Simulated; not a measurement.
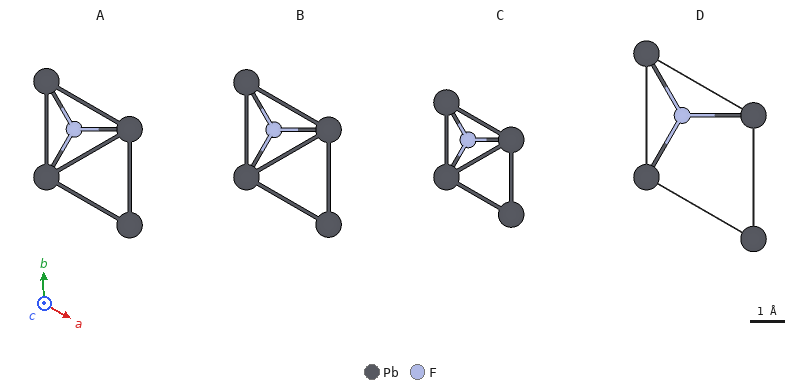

4 geometries from one relaxation of a crystal of PbF2 (built on the MoS2-187 type type), in shuffled order. A ball-and-stick model of the cell of the calculation, seen along the c axis.

All numbers below come from DFT, PBEsol, plane waves, PAW. (plane-wave cutoff 420 eV; k-point mesh 9 × 9 × 2; occupations fermi dirac; smearing width 0.03 eV; no spin polarisation; cell and atoms relaxed; force threshold 0.01 eV/Å; at most 120 steps)

### Put them in the order of the run, from the start to the converged end.

C, B, A, D. They are steps 0, 9, 18, 56, at +15688 meV per atom, +1503 meV per atom, +1376 meV per atom relative to the last. The largest moves relative to the cell, 0.70 Å, are those of F atoms. Pb stays in place. The drawn cell changes as follows: a = b 2.223 → 3.676 Å (+65.4 %), c 12.100 → 6.368 Å (−47.4 %); the volume changes by +44.0 %. Among the contacts that change: Pb–Pb 2.223 → 3.676 Å, F–Pb 1.679 → 2.473 Å. Bond angles that change, for instance: F–Pb–F 80.3° → 61.8°, Pb–F–Pb 82.9° → 96.0°, F–Pb–F 82.9° → 96.0°. The space group stays P-6m2 (No. 187). After 44 accepted moves (56 points after the start) the energy has fallen by 15688 meV per atom. The largest force component goes from 49 to 0.003 eV/Å. The pressure goes from 366.17 to 0.02 GPa. The line search rejected the trial steps at points 14, 20, 21 of the run, counted from 0. The SCF was repeated 9 times at an unchanged geometry on a basis and grid sized afresh for the cell, which shifted the energy by 480 meV per atom at most. Cost: 75 s on 2 threads of Intel(R) Xeon(R) Platinum 8375C CPU @ 2.90GHz (Ice Lake), on a shared host, peak memory 0.42 GiB.

Limits of the set-up: without a dispersion correction the spacing of layers or molecules that only dispersion holds together is unreliable.
